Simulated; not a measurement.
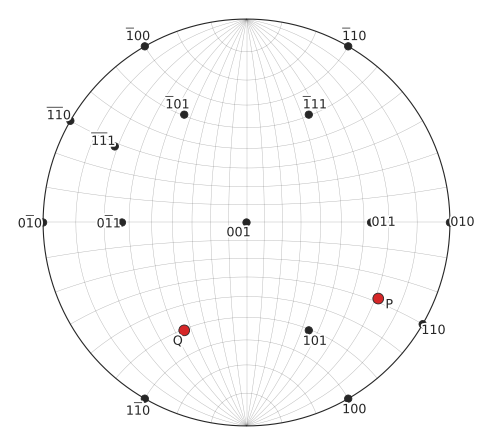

For GaAs, coordinates from a relaxation with the program, DFT, r2SCAN, plane waves, PAW; the starting structure was generated, so it need not be a known form of this composition: stereographic projection of plane normals (upper hemisphere) centred on (0 0 1). All values are computed from the atomic coordinates in the standard setting (tolerance 0.002 Å).

a = 3.732 Å, b = 3.732 Å, c = 6.333 Å, α = 90.00°, β = 90.00°, γ = 120.00°.

Q: Index the poles marked P, Q.

A: P is (1 1 1), in four indices (1 1 −2 1), 73.6° from the centre; Q is (1 −1 1), in four indices (1 −1 0 1), 63.0° from the centre.

Q: What is the angle between the normals of (0 −1 0) and (1 −1 1), and what are their d_hkl = 1/|g|?

A: 63.6°; d = 3.232 Å and 2.879 Å.

The r2SCAN relaxation behind this (4 atoms in its input) took 92 s of wall time on 2 threads (processor not recorded). The program was a development build.
